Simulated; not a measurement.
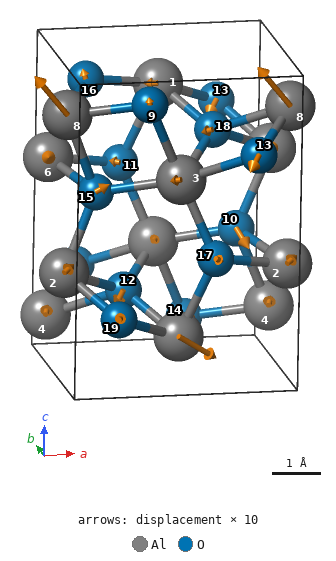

A relaxation of solid Al$_{8}$O$_{11}$ (a generated structure, set up in P1) (coarse preliminary run). The starting structure is drawn; orange arrows show the displacements (the part carried along by the change of the cell is left out), magnified 10 times.

The picture is a ball-and-stick view of the cell of the calculation, seen slightly off an axis.

Case: 1 of 12 O atoms taken out at random.

These are results of DFT PBE, scalar-relativistic, plane waves, PAW, not measurements. Settings: plane-wave cutoff 420 eV; k-point mesh 3 × 3 × 2; occupations gaussian; smearing width 0.1 eV; mesh shifted by (0, 0, 0.5); no spin polarisation; cell and atoms relaxed; force threshold 0.04 eV/Å; at most 50 steps.

**Describe the change and its energy.**

An Al atom moves most relative to the cell: 0.13 Å along [−3 −1 3]. By element the largest moves are Al 0.13 Å, O 0.06 Å. The drawn cell changes as follows: a 4.809 → 4.786 Å (−0.5 %), b unchanged at 5.181 Å, c 7.069 → 7.053 Å (−0.2 %), α 95.8° → 95.6°, β 90.0° → 89.4°; the volume changes by −0.7 %. Some distances before and after: Al–O 1.993 → 2.095 Å, Al–O 2.009 → 2.087 Å, Al–O 2.058 → 1.987 Å, Al–O 1.923 → 1.859 Å. Bond angles that change, for instance: O–Al–O 165.2° → 158.6°, O–Al–O 164.4° → 158.3°, Al–O–Al 133.5° → 128.3°. The space group stays P1 (No. 1). The energy falls by 10.2 meV per atom in 5 accepted moves (6 points after the start). The largest force component goes from 0.69 to 0.0044 eV/Å. The pressure goes from −0.17 to −0.05 GPa. At 1 point the geometry stayed and the basis and grid were re-selected for the new cell (energy shift of 0.3 meV per atom at most each time).

The PBE cell relaxation behind this (19 atoms in its input) took 8 s of wall time on 4 threads of AMD EPYC 9R45 (Zen 5), with a peak memory of 0.58 GiB. The command was `dft run input.yaml --threads 4 --pin off --max-ram 9216MiB --backend cpu --events-out ev --progress --plain --runs-dir out`. The host was shared with other jobs. The program was a development build.
